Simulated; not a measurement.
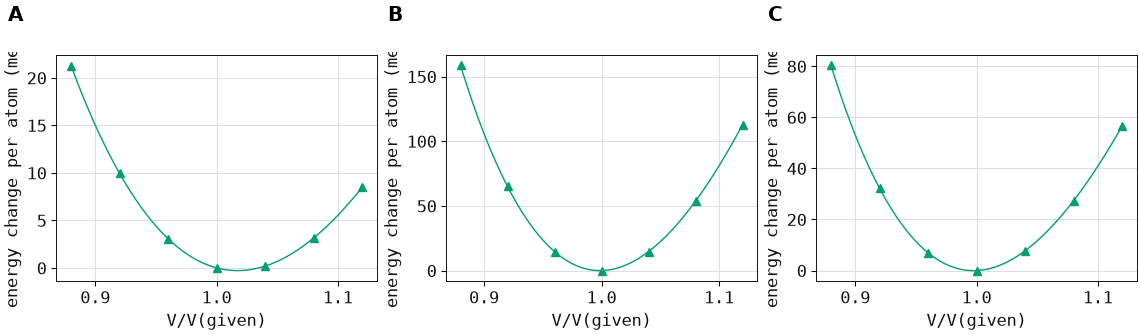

Each panel shows the energy change per atom against V/V(given) for one of these solids: As, P6_3/mmc (No. 194), 19.7 Å³/atom; Ca, Fd-3m (No. 227), 84.6 Å³/atom; Nb, P6_3/mmc (No. 194), 19.0 Å³/atom.

Calculation: plane-wave DFT, scalar-relativistic PAW made under PBE with cores redone for the functional, no dispersion; the given relaxed cell is scaled uniformly, energy at zero smearing counts from the unscaled cell, pressure at the given Fermi-Dirac smearing is positive in compression. Level: RPBE, no spin polarisation.

Match the panels to the solids.

Answer. A is Ca (energy change per atom from 0.00 meV to 21.30 meV, V0 86.1 Å³/atom, B0 3.65 GPa); B is Nb (energy change per atom from 0 meV to 159 meV, V0 18.99 Å³/atom, B0 155 GPa); C is As (energy change per atom from 0.00 meV to 80.33 meV, V0 19.65 Å³/atom, B0 75.4 GPa).

Time and hardware: 21 timed runs behind this (RPBE equation of state) took 1.3 to 7.1 s of wall time each (median 1.7 s), on 2 threads of AMD EPYC 9R45 (Zen 5) or Intel Xeon Platinum 8488C (Sapphire Rapids), where recorded. Some shared hosts; development build.
